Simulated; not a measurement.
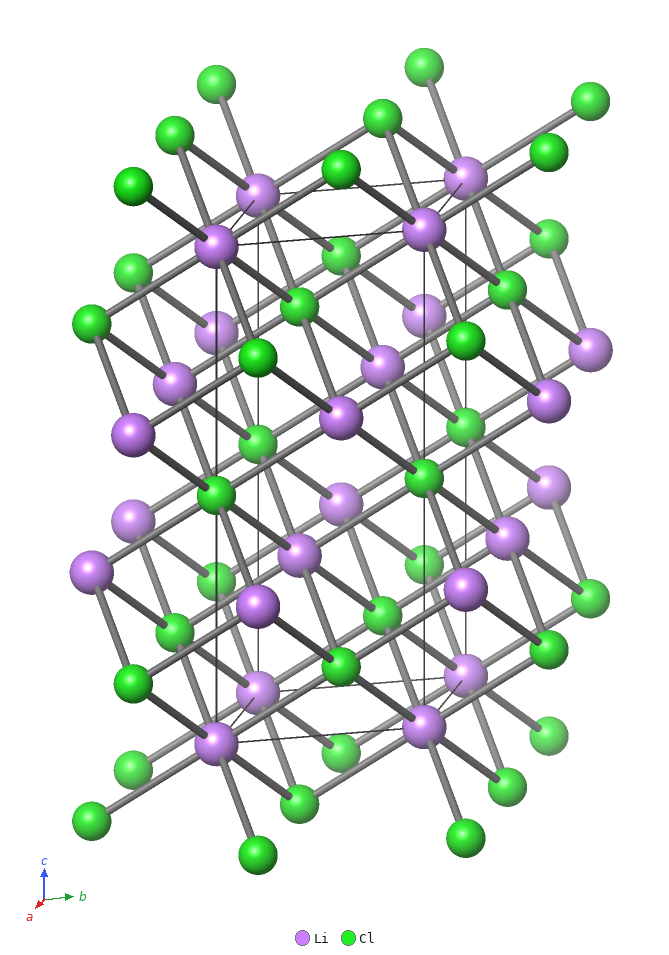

An orthographic ball-and-stick view of the structure, slightly off an axis. The lines enclose the conventional unit cell; boundary atoms appear with their images. Periodic images bonded to atoms of the box are shown as well.

LiCl, space group R-3m (No. 166), a = 3.615 Å, b = 3.615 Å, c = 8.412 Å, α = 90.00°, β = 90.00°, γ = 120.00°. It derives from a structure type filled with these elements by a generator (whether the compound takes this form wasn't checked). The cell was then strained or its atoms displaced on purpose. It was run through an electronic-structure code as a DFT input.

This one geometry was computed with an electronic-structure code (DFT, plane waves, PAW) at three levels of theory: r2SCAN, PBE and HSE06. It was relaxed with r2SCAN and then strained.

How does the band gap change with the level of theory?

Answer. PBE: a gap of 6.33 eV, indirect; r2SCAN: a gap of 7.09 eV, indirect; HSE06: a gap of 7.69 eV, indirect.

Collect the results in a table.

Answer.
| level | cutoff (eV) | k-mesh of the run's cell | gap (eV) | pressure (GPa) |
| --- | --- | --- | --- | --- |
| r2SCAN | 500 | 8×8×8 | 7.09 | 2.0 |
| PBE | 420 | 8×8×8 | 6.33 | 2.8 |
| HSE06 | 420 | 6×6×6 | 7.69 | 2.0 |

Gaps are taken on the k-mesh, the band path or extra points of each run.

Wall-clock times with 2 atoms in the input: PBE single point, 0.6 s; r2SCAN single point, 1.4 s; HSE06 single point, 13 s. They ran on 4 threads of Arm Neoverse V1. Launch command: `dft run input.yaml --threads 4 --pin off --max-ram 4608MiB --backend cpu --events-out ev --progress --plain --runs-dir out`. This isn't a like-for-like benchmark. The hosts were shared with other jobs. The program was a development build.
